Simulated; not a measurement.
**Geometry relaxation, with input and output: MgO (part 2 of 2)**

MgO (2 atoms in the cell); DFT, PBEsol, plane waves, PAW, no spin polarisation; cutoff 420 eV, 8×8×8 k-mesh, Fermi–Dirac smearing of 0.02 eV. The structure was built on a prototype by a generator. The geometry comes from this level: PBE.

Geometry of the input (Å; fractional positions):
```
0.0000  2.3060  2.3060
2.3060  0.0000  2.3060
2.3060  2.3060  0.0000
Mg 0.0000  0.0000  0.0000
O  0.2500  0.2500  0.2500
```

**Log, continued**
```
SCF iter   1: F=—  HF=-2475.568937 eV  |F-HF|=—  |Δ(HF+E_count)|=         —  Δρ=5.88e-5  dr2=8.20e-7  ethr=5.29e-9  ⟨swp⟩=2.2  Hψ=2366  notcnv=0
preconditioner: auto → none  [insulator: Δε(μ)=3.487 eV  Ē_g=16.590 eV  σ=0.020 eV  W_gap=1.00  n_scr=8 (ndim 8)  ℏωp=21.5 eV  f_vac=0.006  D(μ)=0.00/eV (n_scr^D=0)  ε∞_Penn≈2.7]
SCF iter   2: F=—  HF=-2475.568953 eV  |F-HF|=—  |Δ(HF+E_count)|=   1.54e-5  Δρ=2.05e-5  dr2=1.15e-7  ethr=5.13e-9  ⟨swp⟩=2.5  Hψ=549  notcnv=0
iter 3 did not close the SCF: its close was put off for the readings that it lacked (scf_convergence_deferred on its scf_iter line)
SCF iter   3: F=-2475.568953 eV  HF=-2475.568953 eV  |F-HF|=5.68e-10  |Δ(HF+E_count)|=   7.53e-9  Δρ=3.16e-6  dr2=1.97e-9  ethr=7.20e-10  ⟨swp⟩=2.2  Hψ=430  notcnv=0
iter 4 did not close the SCF: its close was put off for the readings that it lacked (scf_convergence_deferred on its scf_iter line)
SCF iter   4: F=-2475.568953 eV  HF=-2475.568953 eV  |F-HF|=1.55e-11  |Δ(HF+E_count)|=  8.10e-10  Δρ=3.74e-7  dr2=4.13e-11  ethr=1.23e-11  ⟨swp⟩=2.1  Hψ=412  notcnv=0
iter 5 did not close the SCF: its close was put off for the readings that it lacked (scf_convergence_deferred on its scf_iter line)
SCF iter   5: F=-2475.568953 eV  HF=-2475.568953 eV  |F-HF|=9.09e-13  |Δ(HF+E_count)|=  3.18e-12  Δρ=7.65e-8  dr2=7.58e-13  ethr=1.00e-12  ⟨swp⟩=1.2  Hψ=367  notcnv=0
SCF iter   6: F=-2475.568953 eV  HF=-2475.568953 eV  |F-HF|=9.09e-13  |Δ(HF+E_count)|=  1.36e-12  Δρ=8.12e-9  dr2=8.59e-15  ethr=1.00e-12  ⟨swp⟩=1.6  Hψ=830  notcnv=0
SCF 5 converged in 6 iterations: F = -2475.568953 eV  dr2 = 8.59e-15
relax step   5: F+E_penalty+E_count = -2475.56895278 eV  Δ(F+E_penalty+E_count) = -4.469e-5 eV  max|allowed force component| = 1.052e-16 eV/Å  Δτ_max = 0.0000 Å  P = +0.000 GPa  Ω = 23.941 Å³  energy of the carried Pulay correction = +4.194e-5 eV  (6 SCF iters, dr2 threshold 1.12e-8 eV, accepted)
iter 1 solved again at ethr=5.08e-8 eV; its pass at ethr=3.10e-3 eV (dr2=8.12e-6 eV) is discarded
SCF iter   1: F=—  HF=-2475.568938 eV  |F-HF|=—  |Δ(HF+E_count)|=         —  Δρ=2.00e-6  dr2=5.34e-10  ethr=5.08e-8  ⟨swp⟩=4.3  Hψ=3223  notcnv=0
eigensolver tolerance schedule: the retry pair's looser diagonalisation over-reported the residual by 15202.14 of it (diagonalisation noise at 0.33 of the residual, at the tolerance the schedule requests for it); recorded, not acted on — ethr = c·dr2/N_el stays at c = 1.0e-1
preconditioner: auto → none  [insulator: Δε(μ)=3.486 eV  Ē_g=16.590 eV  σ=0.020 eV  W_gap=1.00  n_scr=8 (ndim 8)  ℏωp=21.5 eV  f_vac=0.006  D(μ)=0.00/eV (n_scr^D=0)  ε∞_Penn≈2.7]
SCF iter   2: F=—  HF=-2475.568953 eV  |F-HF|=—  |Δ(HF+E_count)|=   1.48e-5  Δρ=1.33e-6  dr2=2.57e-10  ethr=3.34e-12  ⟨swp⟩=3.1  Hψ=783  notcnv=0
SCF iter   3: F=—  HF=-2475.568953 eV  |F-HF|=—  |Δ(HF+E_count)|=  4.32e-11  Δρ=7.79e-7  dr2=8.65e-11  ethr=1.60e-12  ⟨swp⟩=1.0  Hψ=348  notcnv=0
SCF iter   4: F=—  HF=-2475.568953 eV  |F-HF|=—  |Δ(HF+E_count)|=  9.55e-12  Δρ=4.24e-7  dr2=2.41e-11  ethr=1.00e-12  ⟨swp⟩=1.0  Hψ=348  notcnv=0
iter 5 did not close the SCF: its close was put off for the readings that it lacked (scf_convergence_deferred on its scf_iter line)
SCF iter   5: F=-2475.568953 eV  HF=-2475.568953 eV  |F-HF|=6.37e-12  |Δ(HF+E_count)|=  4.55e-13  Δρ=3.27e-7  dr2=1.41e-11  ethr=1.00e-12  ⟨swp⟩=1.0  Hψ=348  notcnv=0
iter 6 did not close the SCF: its close was put off for the readings that it lacked (scf_convergence_deferred on its scf_iter line)
SCF iter   6: F=-2475.568953 eV  HF=-2475.568953 eV  |F-HF|=3.64e-12  |Δ(HF+E_count)|=  9.09e-13  Δρ=2.41e-7  dr2=7.69e-12  ethr=1.00e-12  ⟨swp⟩=1.0  Hψ=348  notcnv=0
iter 7 did not close the SCF: its close was put off for the readings that it lacked (scf_convergence_deferred on its scf_iter line)
SCF iter   7: F=-2475.568953 eV  HF=-2475.568953 eV  |F-HF|=1.82e-12  |Δ(HF+E_count)|=  4.55e-13  Δρ=1.02e-7  dr2=1.42e-12  ethr=1.00e-12  ⟨swp⟩=1.0  Hψ=348  notcnv=0
iter 8 did not close the SCF: its close was put off for the readings that it lacked (scf_convergence_deferred on its scf_iter line)
SCF iter   8: F=-2475.568953 eV  HF=-2475.568953 eV  |F-HF|=1.82e-12  |Δ(HF+E_count)|=  4.55e-13  Δρ=9.83e-8  dr2=1.28e-12  ethr=1.00e-12  ⟨swp⟩=1.0  Hψ=348  notcnv=0
SCF iter   9: F=-2475.568953 eV  HF=-2475.568953 eV  |F-HF|=9.09e-13  |Δ(HF+E_count)|=  4.55e-13  Δρ=2.36e-8  dr2=7.41e-14  ethr=1.00e-12  ⟨swp⟩=4.0  Hψ=1331  notcnv=0
SCF 6 converged in 9 iterations: F = -2475.568953 eV  dr2 = 7.41e-14
relax step   6: F+E_penalty+E_count = -2475.56895278 eV  Δ(F+E_penalty+E_count) = -4.547e-13 eV  max|allowed force component| = 1.110e-16 eV/Å  Δτ_max = 0.0000 Å  P = -0.001 GPa  Ω = 23.941 Å³  stress off target by 9.25e-4 GPa  SCF on the basis re-selected at this cell (its energy is not comparable with the rows above)  (9 SCF iters)
```

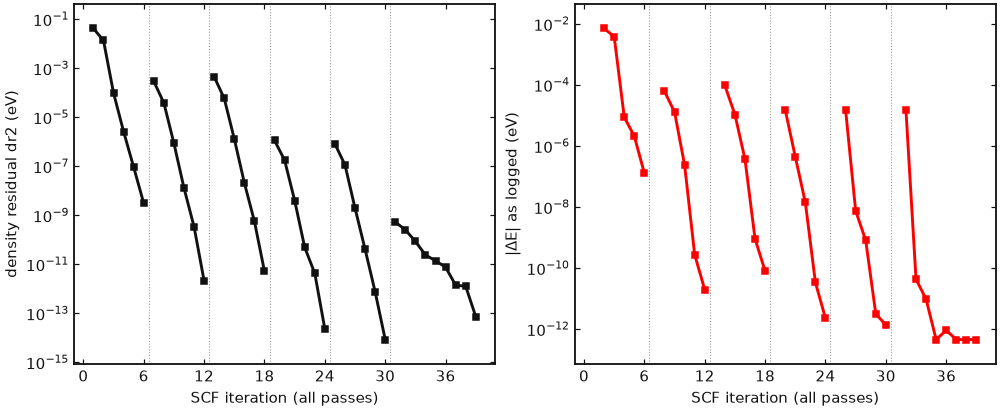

*Convergence of the self-consistent field: density residual dr2 and size of the energy change against the SCF iteration. The dotted lines part the SCF passes of the relaxation: geometry steps, rejected trials and re-solves on a re-selected basis.*

The 6 passes take 6 to 9 iterations each, 39 in all.

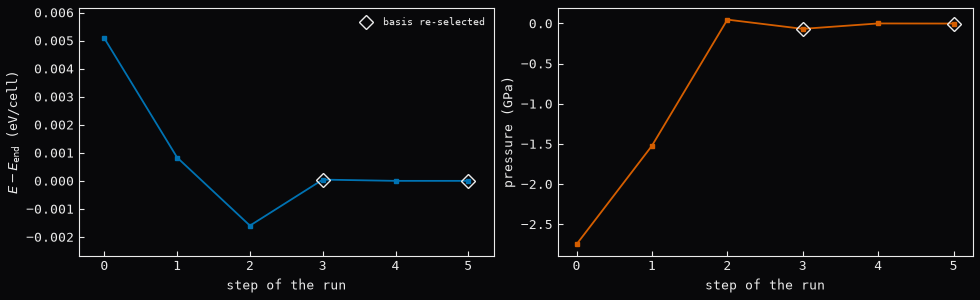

*Progress of the relaxation, step by step (the first geometry is step 0 here and step 1 in the log).*

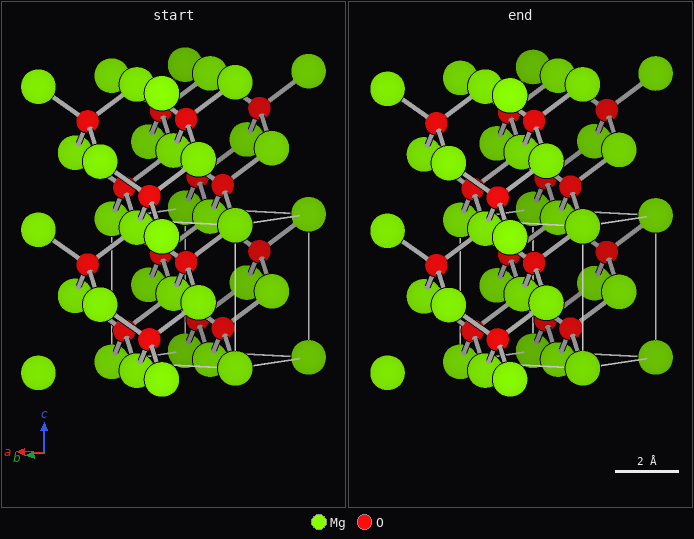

*Before (left) and after (right) the relaxation, at one scale (ball-and-stick view of the cell 4 times as large as that of the calculation, set on its symmetry axes, repeated 1 × 2 × 2, seen at an oblique angle).*

No atom moves by more than 0.005 Å relative to the cell. The drawn cell changes as follows: a = b = c 4.612 → 4.575 Å (−0.8 %); the volume changes by −2.4 %. Distances before and after: Mg1–O2 1.997 → 1.981 Å. The space group stays F-43m (No. 216). Over 3 geometry steps the energy falls by 5.1 meV per cell of the calculation. All forces vanish by symmetry, so only the cell relaxes. Pressure: −2.75 GPa at the start and 0.00 GPa at the end. The energy change given includes the shifts at the re-selections in mid-walk, which come without any move. A last SCF at the same geometry on a re-selected plane-wave basis shifts the energy by next to nothing (0.0 meV per cell of the calculation). (Atoms are counted from 1 in the order of the input.)

```
basis re-selected at this cell: Δ(F+E_penalty+E_count) = -4.547e-13 eV, ΔP = -0.001 GPa vs the last step (what re-selecting the basis moved, of the pressure what is left beyond the Pulay correction that the steps carried, after the strain that the cell walked since its last selection, with what the two solves' SCF thresholds leave and, on support functions, any second-order correction that the steps lacked; it is no measure of the basis error at this ecutwfc). This SCF's stress stands 9.25e-4 GPa from its target on what of the cell is left free (relax.cell.stress_tol is 5.00e-2 GPa) and its largest allowed force component is 1.11e-16 eV/Å (relax.f_tol is 5.00e-3 eV/Å): within both
SCF converged after 9 iterations
Free energy (F): -2475.568953 eV
Harris-Foulkes:  -2475.568953 eV  (|F-HF|=9.09e-13)
Internal energy: -2475.568953 eV  (E = F + TS)
E sigma→0 (E₀):  -2475.568953 eV
Fermi energy:    6.257023 eV
--- Per-component energies (eV) ---
  E_band       = -336.192894
  E_kinetic    = 253.229289
  E_local      = -1868.706923  (includes V_loc(G=0)·N_el)
  E_nonlocal   = 144.035216
  E_hartree    = 664.361502
  E_xc         = -103.003315
  E_vxc        = -132.651978  (∫ρ·V_xc dr)
  E_paw        = -432.876614  (= ΣΔE_a)
  E_vpaw       = -60.823986  (= ΣTr[D̂ρ^β])
  E_aug_tail   = 0.002485  (compensation charges beyond the density's cutoff)
  E_ewald      = -1132.704743
  E_core_change = 0.094150  (= ΣΔE_core)
  E_smearing   = -0.000000  (= −TS)
  E_closure    = -0.000000  (closes the sum)
  Σ components = -2475.568953   (vs F -2475.568953, Δ=0.00e0)
--- Forces (eV/Å), atoms counted from 1 ---
  atom   1  Mg     0.00000000    -0.00000000    -0.00000000
  atom   2  O      0.00000000     0.00000000     0.00000000
  max |Σ_I F_I| component: 1.67e-16 eV/Å
--- Stress (GPa, compression-positive) ---
       -0.000925      -0.000000       0.000000
        0.000000      -0.000925       0.000000
        0.000000       0.000000      -0.000925
  P = ⅓ Tr σ = -0.0009 GPa (-0.009 kbar)
--- Relaxed structure (4 steps of the walk, 4 accepted, 2 SCFs on fresh bases) ---
  F+E_penalty+E_count = -2475.56895278 eV   max|allowed force component| = 1.110e-16 eV/Å   (the final SCF, on the basis selected at the relaxed cell)
  cell:  # Å, volume = 23.9410 Å³
    - [2.2037484042273428e-33, 2.2875520148299153, 2.2875520148299153]
    - [2.2875520148299153, 3.082700079901832e-33, 2.2875520148299153]
    - [2.2875520148299153, 2.2875520148299153, 3.0699616498195932e-33]
  atoms:
    - { symbol: Mg, position: [-8.699658050510091e-36, 1.6181363973948804e-34, 1.8617268228091637e-34] }
    - { symbol: O, position: [0.25, 0.25, 0.25] }
```

Run time: the PBEsol relaxation behind this (2 atoms in its input) needed 4.5 s of wall time on 2 threads (processor not recorded). The program was a development build.
